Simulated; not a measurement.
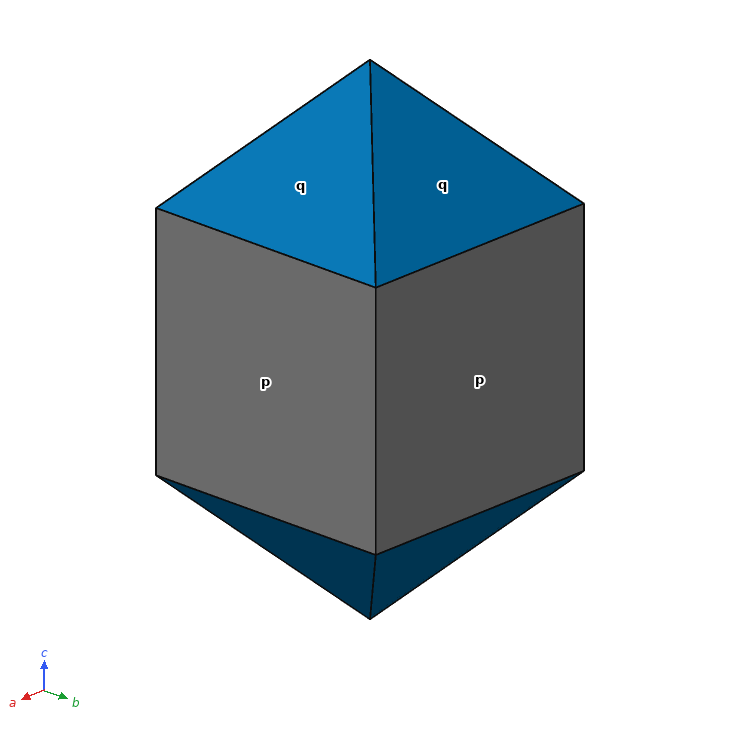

Crystal habit computed by the BFDH rule (growth rate of a face proportional to 1/d, systematic absences taken into account). This is a geometric estimate, not an energy calculation. Faces of one form share a colour. Cell of TaTi: space group P4_2/mmc (No. 131), a = 4.786 Å, b = 4.786 Å, c = 5.004 Å, α = 90.00°, β = 90.00°, γ = 90.00°. Origin: coordinates from a relaxation with DFT PBE, scalar-relativistic, plane waves, PAW; the starting structure was generated, so it need not be a known form of this composition. Forms under 0.4 % of the area are left out.

**Give the Miller indices of each colour.**

grey (p): {100} (d = 4.79 Å, 57 % of the area); blue (q): {101} (d = 3.46 Å, 43 % of the area).

Time and hardware: the PBE cell relaxation behind this (4 atoms in its input) took 94 s (wall time) on one thread (processor not recorded). The program was a development build.
